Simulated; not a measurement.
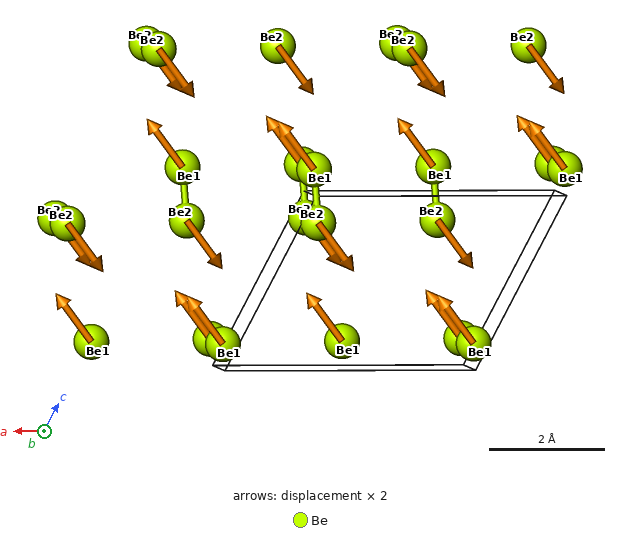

A relaxation of a crystal of Be (built on the O_12 type) (coarse preliminary run). The starting structure is drawn; orange arrows show the displacements (the part carried along by the change of the cell is left out), magnified 2 times.

The picture is a ball-and-stick view of the conventional cell (2 times the calculation's cell), repeated 2 × 1 × 2 with one cell outlined, seen from a free direction. Lengths and directions refer to the drawn axes.

Case: O type (C2/m, No. 12).

These are results of DFT PBE, scalar-relativistic, plane waves, PAW, not measurements. Settings: plane-wave cutoff 420 eV; k-point mesh 8 × 8 × 6; occupations gaussian; smearing width 0.1 eV; no spin polarisation; cell and atoms relaxed; force threshold 0.04 eV/Å; at most 70 steps.

What happened in the run?

The largest moves relative to the cell, 0.53 Å, are those of Be1 and Be2. Be2 goes along [−1 0 −1]. Cell: a 4.376 → 3.905 Å (−10.8 %), b 2.777 → 2.255 Å (−18.8 %), c 3.428 → 3.587 Å (+4.7 %), β 117.7° → 90.0°. Volume −14.4 %. Some distances before and after: Be1–Be2 0.932 → 2.216 Å, Be1–Be1 2.777 → 2.255 Å, Be1–Be2 (another image) 2.695 → 2.216 Å, Be1–Be2 (another image) 2.577 → 2.216 Å. New near contacts form: Be1–Be2 (2.69 → 2.22 Å), Be1–Be2 (2.70 → 2.22 Å). The space group (tolerance 0.01 Å) goes from C2/m (No. 12) to P6_3/mmc (No. 194). Over 11 accepted moves (13 points after the start) the energy falls by 8932 meV per atom. Largest force component: 44 eV/Å at the start, 0.00044 eV/Å at the end. Pressure: 79.76 GPa at the start and 0.02 GPa at the end. The SCF was repeated twice at an unchanged geometry on a basis and grid sized afresh for the cell, which shifted the energy by 3.8 meV per atom at most. The run took of the order of 19 core-seconds on a shared host.
